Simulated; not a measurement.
```xyz
6
Lattice="3.6778 0.0000 0.0000 0.0000 3.6778 0.0000 0.0000 0.0000 6.1924" Properties=species:S:1:pos:R:3 pbc="T T T"
Y     0.0000    0.0000    0.0000
Y     1.8389    1.8389    3.0962
C     0.0000    0.0000    2.4459
C     1.8389    1.8389    5.5421
C     0.0000    0.0000    3.7465
C     1.8389    1.8389    0.6503
```

Space group I4/mmm; a structure generated by program, which may or may not match a known phase; computed without spin polarisation.

Level of theory: DFT PBE, scalar-relativistic, plane waves, PAW.

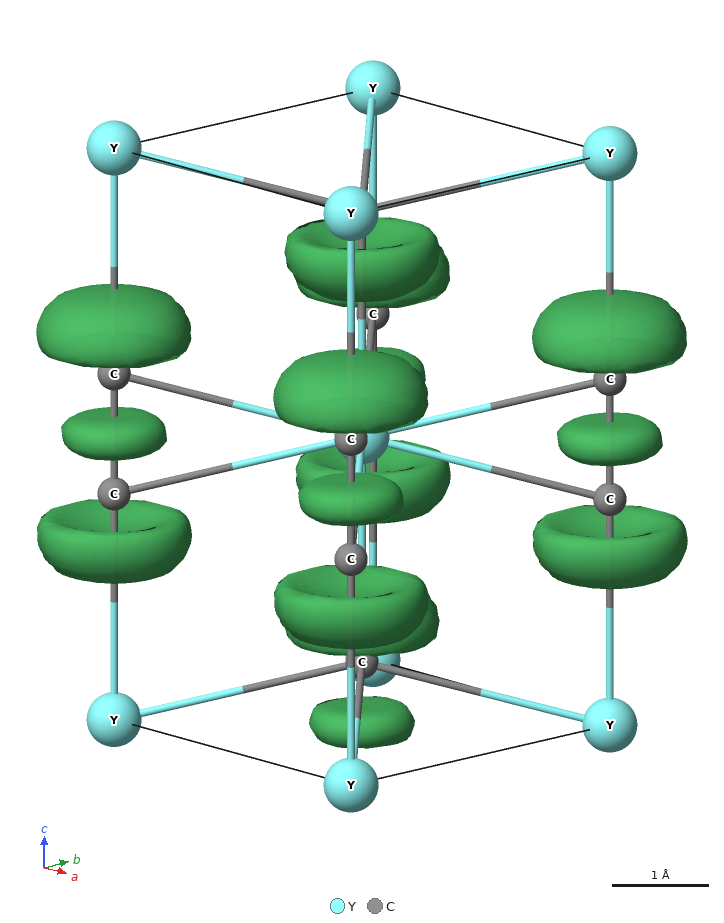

YC2. Isosurface of the ELF at 0.8 (green), seen at an oblique angle. Only the valence region is drawn (cores and ρ < 0.01 e/Å³ removed). Sticks mark near contacts.

**Identify the bonds, lone pairs and shells in this picture.**

At this value the surface marks out two regions between bonded C–C atoms and four lobes of the valence shell of C pointing towards Y, counted in one cell of 6 atoms. Any copies at cell faces, edges or corners count once. Profiles from the grid: C–C (1.30 Å): the ELF peaks at about 0.90 between the atoms. Y–C (2.45 Å): the ELF peaks at about 0.95 in the valence shell of C, 0.6 Å from its nucleus, and is about 0.20 at the midpoint; no localised pair shows between them.

**Does the calculation give a band gap?**

It has no gap at the Fermi level in this calculation.

Run time: the PBE single point behind this (3 atoms in its input) needed 2.4 min of wall time on one thread of Intel Xeon at 2.5 GHz (Skylake/Cascade Lake), with a peak memory of 0.67 GiB. Launch command: `dft run input.yaml --threads 1 --pin off --max-ram 2560MiB --backend cpu --events-out ev --progress --plain --runs-dir out`. The host was shared, and the program was a development build.
